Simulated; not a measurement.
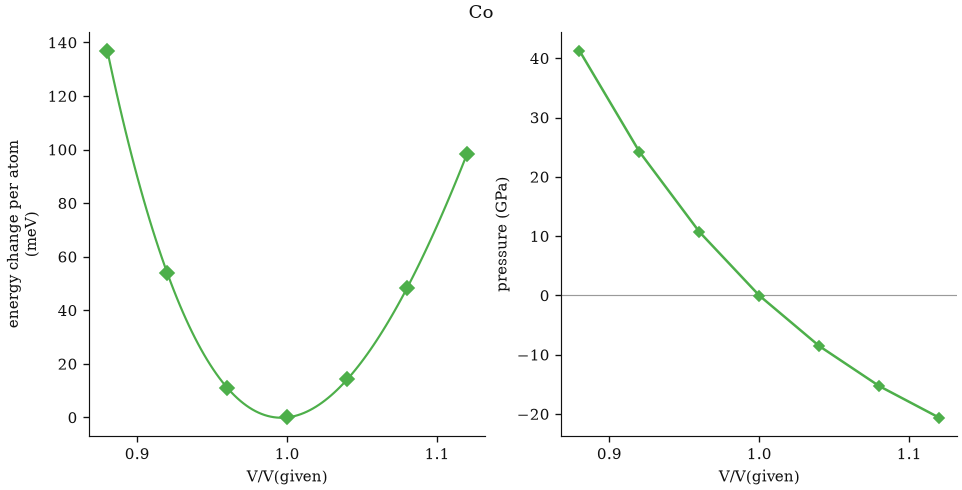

The figure shows the energy change per atom and pressure against V/V(given) for Co, space group P6/mmm (No. 191).

Cell as given: a = 3.910 Å, b = 3.910 Å, c = 2.396 Å, α = 90.00°, β = 90.00°, γ = 120.00°; 3 atoms.

Calculation: plane-wave DFT, scalar-relativistic PAW made under PBE with cores redone for the functional, no dispersion; the given relaxed cell is scaled uniformly, energy at zero smearing counts from the unscaled cell, pressure at the given Fermi-Dirac smearing is positive in compression. Level: PBE, no spin polarisation.

- wave cutoff: 420 eV
- smearing width: 0.1 eV
- k mesh: 11×11×15

V(given) is 10.57 Å³/atom.

Give the fitted equation-of-state parameters.

Answer. A third-order Birch–Murnaghan fit gives V0 = 10.53 Å³/atom, B0 = 242 GPa and B′ = 4.8.

Read off the course of the pressure.

Answer. It falls from 41.28 GPa at V/V(given) 0.88 to −20.62 GPa at 1.12, and changes sign near 1.00.

Keep in mind: held non-magnetic: a magnetic state may lie lower.

Time and hardware: 7 timed runs behind this (PBE equation of state; inputs of 3 atoms) took 10 to 13 s of wall time each (median 12 s), on one thread of Intel Xeon Platinum 8259CL (Skylake/Cascade Lake). The hosts were shared with other jobs. The program was a development build.
